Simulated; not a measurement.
System: O on a slab of content LaSb.

Structure:
```yaml
crystal:
  lattice:
    - [4.63230, 0.00000, 0.00000]
    - [0.00000, 6.55100, 0.00000]
    - [0.00000, 0.00000, 23.94840]
  atoms:
    - { symbol: La, position: [0.50000, 0.00000, 0.35493] }
    - { symbol: Sb, position: [0.50000, 0.50000, 0.35493] }
    - { symbol: La, position: [0.00000, 0.50000, 0.45164] }
    - { symbol: Sb, position: [0.00000, 0.00000, 0.45164] }
    - { symbol: La, position: [0.50000, 0.00000, 0.55337] }
    - { symbol: Sb, position: [0.50000, 0.50000, 0.55130] }
    - { symbol: La, position: [0.00000, 0.50000, 0.63946] }
    - { symbol: Sb, position: [0.00000, 0.00000, 0.64710] }
```

Input of one of the runs behind the figure:
```
crystal:
  lattice:
    - [4.6322516112, 0.0, 0.0]
    - [0.0, 6.5509930529, 0.0]
    - [0.0, 0.0, 25.9483774168]
  atoms:
    - { symbol: La, position: [0.5, 0.0, 0.3275734688] }
    - { symbol: Sb, position: [0.5, 0.5, 0.3275734688] }
    - { symbol: La, position: [0.0, 0.5, 0.4168324528] }
    - { symbol: Sb, position: [0.0, 0.0, 0.4168324528] }
    - { symbol: La, position: [0.5, 0.0, 0.5107149701] }
    - { symbol: Sb, position: [0.5, 0.5, 0.5088123959] }
    - { symbol: La, position: [0.0, 0.5, 0.5901751737] }
    - { symbol: Sb, position: [0.0, 0.0, 0.5972238674] }
    - { symbol: O, position: [0.25, 0.25, 0.6619678001] }
basis:
  ecutwfc: 420
kpoints:
  mp_grid: { grid: [6, 5, 1] }
hamiltonian:
  xc: pbe
scf:
  occupations: { method: gaussian, width: 0.1 }
output:
  forces: true
  eigenvalues: true
  write_density: true
  write_potential: true
  elf: true
  volumetric_format: npy
relax:
  adjacent_minimum: "off"
  f_tol: 0.02
  max_steps: 25
  constraints: [{ sites: [0, 1, 2, 3, 4, 5, 6, 7] }, { site: 8, fix: xy }]
efield:
  axis: 3
  dipole_correction: true
  ramp_width: 0.04
```

Launched with:
```bash
dft run input.yaml --threads 4 --pin off --max-ram 10240MiB --backend cpu --events-out ev --progress --plain --runs-dir out
```

How it was computed, with an electronic-structure code: energy and height of an adatom over a grid of places on the top face of the given rigid slab, only its height relaxed, places count in fractions of the surface's own cell from its highest atom, energies count from the lowest place, plane waves with PAW datasets, Γ-centred k mesh. Level: PBE, no spin polarisation.

wave cutoff 420 eV; k mesh 6×5×1; occupations Gaussian; smearing width 0.1 eV; boundary dipole corrected; surface cell (1, 1).

Describe the result: the energy of the adatom over the surface cell, seen from above.

The lowest grid place is (0, 0.25) in fractions of the surface cell, with the adatom 1.16 Å high, and (0, 0.75) is as low within 0.02 eV, and (0.5, 0.5) is as low within 0.02 eV; the highest is (0, 0), 2.29 eV above it, at a height of 1.90 Å. The adsorption energy at the lowest place is −5.61 eV, counted from the clean slab and the free adsorbate.

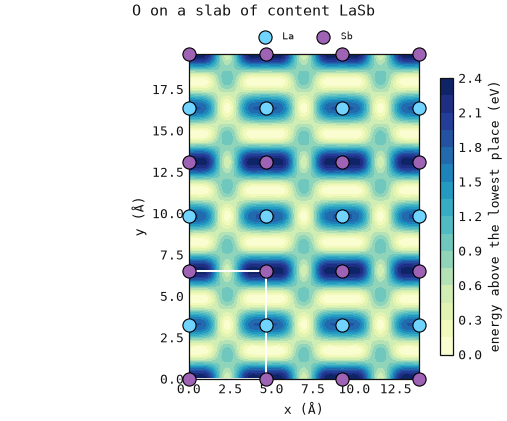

The map is interpolated from a 4×4 grid and repeated; circles mark the atoms within 1 Å of the top, the white lines the surface cell, whose origin is the highest atom.

Note: a crossing between the sampled k points may be missed; f shell without a Hubbard U; gap within the smearing; no spin-orbit coupling, which matters for these elements; xc potential rough in thin density.

Cost: 10 timed runs behind this (PBE relaxation; inputs of 8 to 9 atoms) needed 82 s to 5.9 min of wall time each (median 3.2 min), on 4 threads of Arm Neoverse V1. The hosts were shared, and the program was a development build.
